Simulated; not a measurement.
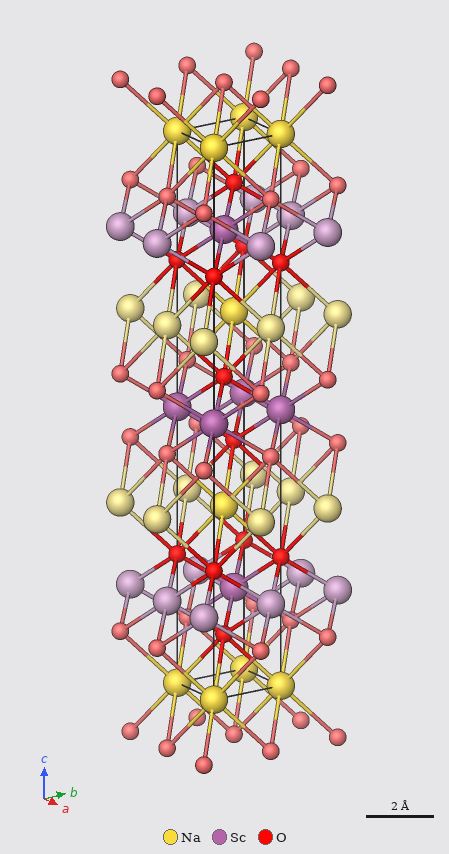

The crystal in a ball-and-stick representation, seen slightly off an axis. The frame is the conventional unit cell; atoms at its boundary are shown with their periodic copies. Every bond is drawn to its end, so some atoms lie outside the box, in fainter colours.

NaScO2, α-NaFeO₂ type, space group R-3m (No. 166), a = 3.156 Å, b = 3.156 Å, c = 16.817 Å, α = 90.00°, β = 90.00°, γ = 120.00°. Provenance: a structure type filled with these elements by a generator (whether the compound takes this form wasn't checked). The cell was then strained or its atoms displaced on purpose. The program was used for an electronic-structure calculation on it.

This one geometry was computed with an electronic-structure code (DFT, plane waves, PAW) at three levels of theory: r2SCAN, PBE and HSE06. It was relaxed with r2SCAN and then strained.

### Which level gives the highest pressure at this volume, and what does that say about its equilibrium volume?

Highest: PBE (0.2 GPa), which points to the largest equilibrium volume. Lowest, with the smallest volume: r2SCAN (-3.0 GPa) and HSE06 (-3.2 GPa). Levels within 0.5 GPa of each other can't be told apart.

### How does the band gap change with the level of theory?

PBE: a gap of 4.01 eV, indirect; r2SCAN: a gap of 4.54 eV, indirect; HSE06: a gap of 5.77 eV, indirect.

### Collect the results in a table.

| level | cutoff (eV) | k-mesh of the run's cell | gap (eV) | pressure (GPa) |
| --- | --- | --- | --- | --- |
| r2SCAN | 500 | 10×10×10 | 4.54 | -3.0 |
| PBE | 420 | 10×10×10 | 4.01 | 0.2 |
| HSE06 | 420 | 6×6×6 | 5.77 | -3.2 |

Gaps are taken on the k-mesh, the band path or extra points of each run.

Wall time of the runs with 4 atoms in the input: PBE single point, 2.3 s; r2SCAN single point, 5.5 s; HSE06 single point, 87 s. They ran on 4 threads (processor not recorded). This isn't a like-for-like benchmark. The program was a development build.
